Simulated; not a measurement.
**Te: a failed or faulty run and its cure**

System: Te (2 atoms in the cell).
Method of run A: DFT, PBE, all-electron LAPW, no spin polarisation.

Some settings of this run were made unusual or wrong on purpose. Text and figures count atoms from 1; the logs count them from 0 in places.

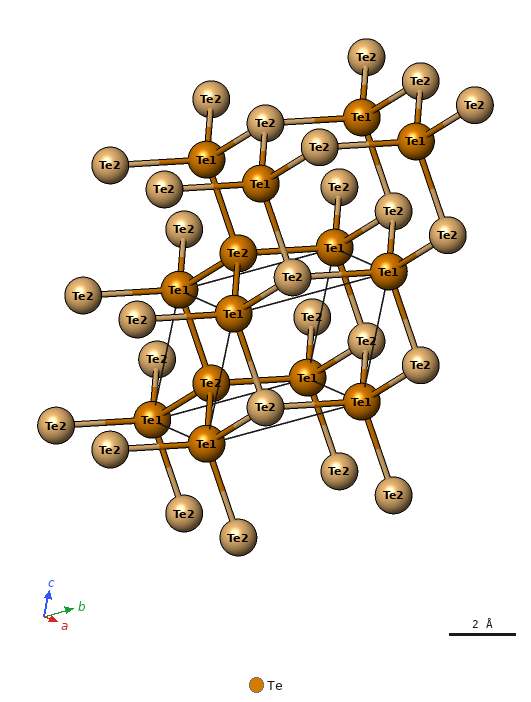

**Figure 1.** The input geometry (ball-and-stick view of the cell of the calculation, repeated 1 × 1 × 2, seen slightly off an axis; neighbours outside the cell are drawn fainter; atoms are numbered from 1 in the order of the input). Near neighbours in the crystal (not all of them lie inside the picture): Te has 4 Te at 3.09 to 3.14 Å.

Input, run A:
```yaml
crystal:
  lattice:
    - [0.0, 3.5929649065, 3.5929649065]
    - [3.5929649065, 0.0, 3.5929649065]
    - [3.5929649065, 3.5929649065, 0.0]
  atoms:
    - { symbol: Te, position: [0.0, 0.0, 0.0059040376] }
    - { symbol: Te, position: [0.25, 0.25, 0.25] }
kpoints:
  mp_grid: { grid: [9, 9, 9] }
scf:
  occupations: { method: fermi_dirac, width: 1.0 }
  max_iter: 60
hamiltonian:
  xc: pbe
  pseudopotentials: { kind: all_electron, lapw: { basis_error: 0.0005 } }
output:
  forces: true
  stress: true
  eigenvalues: true
```

Launched with:
```bash
dft run input.yaml --threads 1 --pin off --max-ram 2048MiB --backend cpu --events-out ev --progress --plain --runs-dir out
```

Hardware: 1 thread of Arm Neoverse V1, 24 GiB of memory available, shared host.

Output, shortened to warnings, some set-up lines, iterations and results (run A):
```
Basis set: ecut = 207.10812143286896 eV, 609 PW (Γ), exchange–correlation at level 2
Symmetry: 4 space group operations
k-points: 205 of 729
Initial density: superposition of atomic densities (chi_scale 0.1, normalization cell)
[...]
SCF iter   1: F=—  HF=-369770.590181 eV  |F-HF|=—  |Δ(HF+E_count)|=         —  Δρ=4.72e-3  dr2=2.10e-2  ethr=4.33e-5  ⟨swp⟩=3.4  Hψ=63050  notcnv=0
SCF iter   2: F=—  HF=-369770.588995 eV  |F-HF|=—  |Δ(HF+E_count)|=   1.19e-3  Δρ=5.28e-4  dr2=1.01e-4  ethr=2.11e-7  ⟨swp⟩=2.4  Hψ=44004  notcnv=0
SCF iter   3: F=—  HF=-369770.589331 eV  |F-HF|=—  |Δ(HF+E_count)|=   3.36e-4  Δρ=9.15e-5  dr2=5.41e-6  ethr=2.11e-7  ⟨swp⟩=3.0  Hψ=28612  notcnv=0
SCF iter   4: F=—  HF=-369770.589225 eV  |F-HF|=—  |Δ(HF+E_count)|=   1.06e-4  Δρ=3.52e-5  dr2=1.07e-6  ethr=1.13e-8  ⟨swp⟩=3.0  Hψ=28670  notcnv=0
SCF iter   5: F=—  HF=-369770.589220 eV  |F-HF|=—  |Δ(HF+E_count)|=   4.68e-6  Δρ=1.08e-5  dr2=1.26e-7  ethr=2.24e-9  ⟨swp⟩=3.0  Hψ=28104  notcnv=0
SCF iter   6: F=-369770.589220 eV  HF=-369770.589220 eV  |F-HF|=4.23e-8  |Δ(HF+E_count)|=   4.67e-7  Δρ=2.80e-6  dr2=1.48e-8  ethr=2.62e-10  ⟨swp⟩=3.0  Hψ=27338  notcnv=0
SCF 1 converged in 6 iterations: F = -369770.589220 eV  dr2 = 1.48e-8
SCF converged after 6 iterations
Free energy (F): -369770.589220 eV
Harris-Foulkes:  -369770.589220 eV  (|F-HF|=4.23e-8)
Internal energy: -369765.710040 eV  (E = F + TS)
E sigma→0 (E₀):  -369768.149630 eV
Entropy (-TS):   -4.879180 eV (-2439.590 meV/atom)
Fermi energy:    6.676839 eV
--- Per-component energies (eV) ---
  E_band       = -2442.387198
  E_kinetic    = 390512.935971
  E_xc         = -9580.228042
  E_electrostatic = -750698.417968  (all electrons and nuclei)
  E_smearing   = -4.879180  (= −TS)
  E_closure    = 0.000000  (closes the sum)
  E_atoms      = -369762.471575  (free atoms, spherical and without spin; not in F)
  Σ components = -369770.589220   (vs F -369770.589220, Δ=0.00e0)
  Basis errors (estimates in eV, not in F): energy 2.1e-4 per atom: plane waves 2.1e-4 (1.2e-4 summed), levels above the bands 1.5e-8, relativity 1.2e-8, radial functions 3.4e-6, core shells 1.6e-10; eigenvalues (radial functions only) 1.1e-4; not estimated: angular momenta, meshes, grids; target …
--- Forces (eV/Å), atoms counted from 1 ---
  atom   1  Te    -0.01637678    -0.01637678    -0.00100282
  atom   2  Te     0.01637678     0.01637678     0.00100282
  max |Σ_I F_I| component: 0.00e0 eV/Å
--- Stress (GPa, compression-positive) ---
        3.193877       0.001903       0.103675
        0.001903       3.193877       0.103675
        0.103675       0.103675       3.196429
  P = ⅓ Tr σ = 3.1947 GPa (31.947 kbar)
```

> Diagnose this run and give a change of the input that cures it.

This input holds a deliberate fault: a smearing of electronvolts (`scf.occupations`). So wide a smearing fills empty bands and washes out gaps and moments. The run converged all the same; its numbers are those of the faulty input and shouldn't be used.

A run of the same system that converges differs from this input as follows (lines with − go, lines with + come):
```diff
-  occupations: { method: fermi_dirac, width: 1.0 }
-  max_iter: 60
+  occupations: { method: fermi_dirac, width: 0.05 }
```

Output, shortened to warnings, some set-up lines, iterations and results (run B):
```
Basis set: ecut = 207.10812143286896 eV, 609 PW (Γ), exchange–correlation at level 2
Symmetry: 4 space group operations
k-points: 205 of 729
Initial density: superposition of atomic densities (chi_scale 0.1, normalization cell)
[...]
SCF iter   1: F=—  HF=-369767.903768 eV  |F-HF|=—  |Δ(HF+E_count)|=         —  Δρ=6.19e-3  dr2=3.40e-2  ethr=6.87e-5  ⟨swp⟩=3.0  Hψ=39898  notcnv=0
SCF iter   2: F=—  HF=-369767.900902 eV  |F-HF|=—  |Δ(HF+E_count)|=   2.87e-3  Δρ=9.24e-4  dr2=3.45e-4  ethr=7.18e-7  ⟨swp⟩=2.0  Hψ=29712  notcnv=0
SCF iter   3: F=—  HF=-369767.902035 eV  |F-HF|=—  |Δ(HF+E_count)|=   1.13e-3  Δρ=2.05e-4  dr2=2.91e-5  ethr=7.18e-7  ⟨swp⟩=3.0  Hψ=18841  notcnv=0
SCF iter   4: F=—  HF=-369767.901815 eV  |F-HF|=—  |Δ(HF+E_count)|=   2.21e-4  Δρ=8.24e-5  dr2=5.92e-6  ethr=6.07e-8  ⟨swp⟩=3.0  Hψ=18830  notcnv=0
SCF iter   5: F=—  HF=-369767.901814 eV  |F-HF|=—  |Δ(HF+E_count)|=   1.13e-6  Δρ=2.38e-5  dr2=5.48e-7  ethr=1.23e-8  ⟨swp⟩=3.0  Hψ=18437  notcnv=0
SCF iter   6: F=-369767.901814 eV  HF=-369767.901814 eV  |F-HF|=4.76e-8  |Δ(HF+E_count)|=   1.71e-7  Δρ=6.22e-6  dr2=4.54e-8  ethr=1.14e-9  ⟨swp⟩=3.0  Hψ=18590  notcnv=0
SCF 1 converged in 6 iterations: F = -369767.901814 eV  dr2 = 4.54e-8
SCF converged after 6 iterations
Free energy (F): -369767.901814 eV
Harris-Foulkes:  -369767.901814 eV  (|F-HF|=4.76e-8)
Internal energy: -369767.883718 eV  (E = F + TS)
E sigma→0 (E₀):  -369767.892766 eV
Entropy (-TS):   -0.018096 eV (-9.048 meV/atom)
Fermi energy:    6.759289 eV
--- Per-component energies (eV) ---
  E_band       = -2446.434452
  E_kinetic    = 390509.737541
  E_xc         = -9580.053289
  E_electrostatic = -750697.567969  (all electrons and nuclei)
  E_smearing   = -0.018096  (= −TS)
  E_closure    = 0.000000  (closes the sum)
  E_atoms      = -369762.471575  (free atoms, spherical and without spin; not in F)
  Σ components = -369767.901814   (vs F -369767.901814, Δ=0.00e0)
  Basis errors (estimates in eV, not in F): energy 2.2e-4 per atom: plane waves 2.1e-4 (1.2e-4 summed), levels above the bands 3.3e-56, relativity 1.1e-8, radial functions 9.0e-6, core shells 2.2e-10; eigenvalues (radial functions only) 2.2e-7; not estimated: angular momenta, meshes, grids; target …
--- Forces (eV/Å), atoms counted from 1 ---
  atom   1  Te     0.09942673     0.09942673     0.00892259
  atom   2  Te    -0.09942673    -0.09942673    -0.00892259
  max |Σ_I F_I| component: 0.00e0 eV/Å
--- Stress (GPa, compression-positive) ---
        0.013266      -0.008248      -0.243097
       -0.008248       0.013266      -0.243097
       -0.243097      -0.243097       0.014563
  P = ⅓ Tr σ = 0.0137 GPa (0.137 kbar)
```

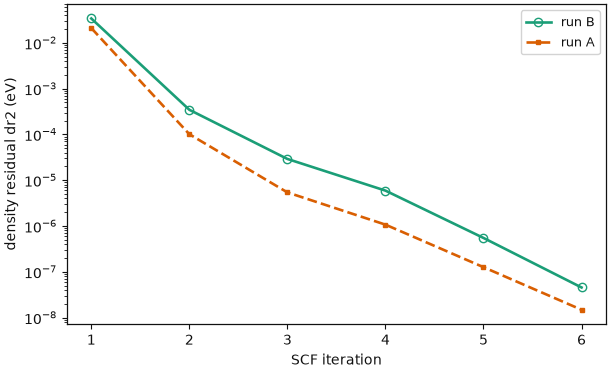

**Figure 2.** Convergence of the two runs: density residual dr2 against the SCF iteration. Run B takes 6 iterations in all, and run A takes 6.

The two runs side by side:

| quantity | run A | run B |
| --- | --- | --- |
| outcome | converged | converged |
| free energy per atom (eV) | −184885.2946 | −184883.9509 |
| energy per atom, smearing taken to zero (eV) | −184884.0748 | −184883.9464 |
| pressure (GPa) | 3.19 | 0.01 |
| largest force (eV/Å) | 0.023 | 0.141 |
| SCF iterations | 6 | 6 |
| irreducible k-points | 205 | 205 |
| plane waves at Γ | 609 | 609 |
| wall time (shared host) | 99 s | 60 s |

The energy of run B (smearing taken to zero) is 128.4 meV per atom higher, which comes mainly from the change of smearing; a solver setting shouldn't move a converged energy. The pressure goes from 3.19 to 0.01 GPa. The largest force goes from 0.023 to 0.141 eV/Å. The free energy holds the term −TS of the smearing, so it falls as the width grows. The number of SCF iterations is the same. On the same kind of shared host run B took about 0.61 times as long.
